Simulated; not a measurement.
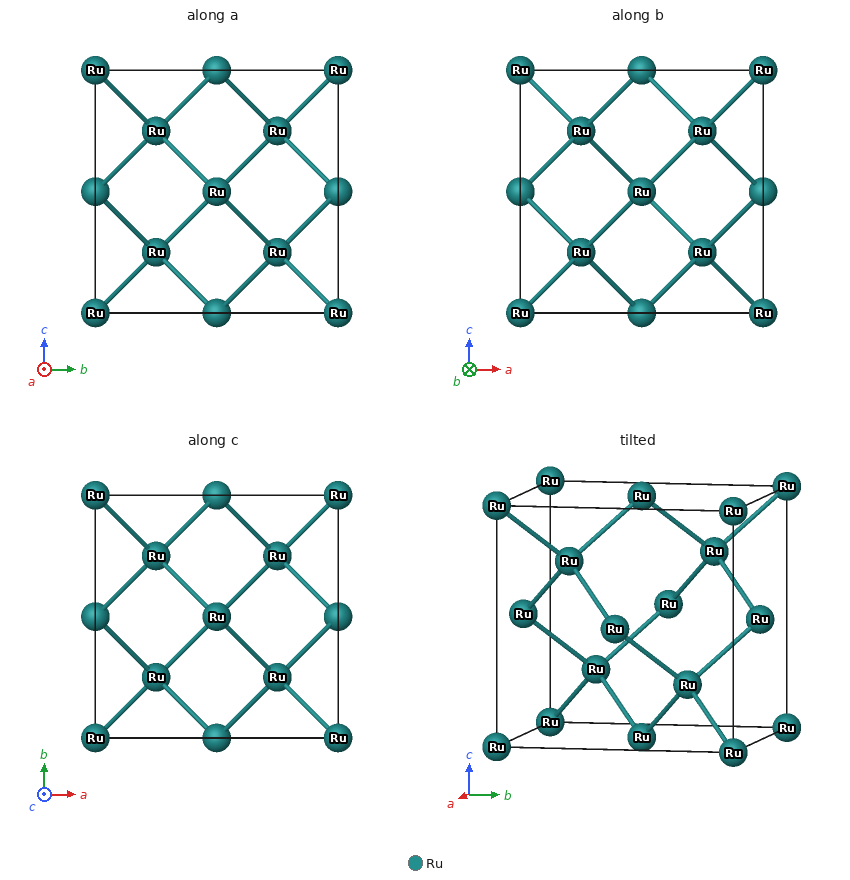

View along the a axis, along the b axis, along the c axis and slightly off an axis, drawn as a ball-and-stick model. The conventional unit cell is outlined; an atom on or near a face, edge or corner is repeated at each equivalent position.

Lattice parameters: a = 5.666 Å, b = 5.666 Å, c = 5.666 Å, α = 90.00°, β = 90.00°, γ = 90.00°.

Question: Give the structure in the form of a table of Wyckoff sites.

Answer: Space group Fd-3m:1 (No. 227).
| atom | site | x | y | z |
| --- | --- | --- | --- | --- |
| Ru | 8a | 0.2500 | 0.7500 | 0.7500 |

The structure was taken from a structure type filled with this element by a generator (whether the element takes this form wasn't checked). Earlier steps of the study may have refined or changed the cell and positions. It went into a calculation with the program.

At this level of theory the cell isn't at rest (stretched, at -14 GPa), so its distances can differ from those at equilibrium, the more so the softer the solid.

The PBE equation of state behind this (2 atoms in its input) needed 2.5 s on one thread (processor not recorded). The program was a development build.
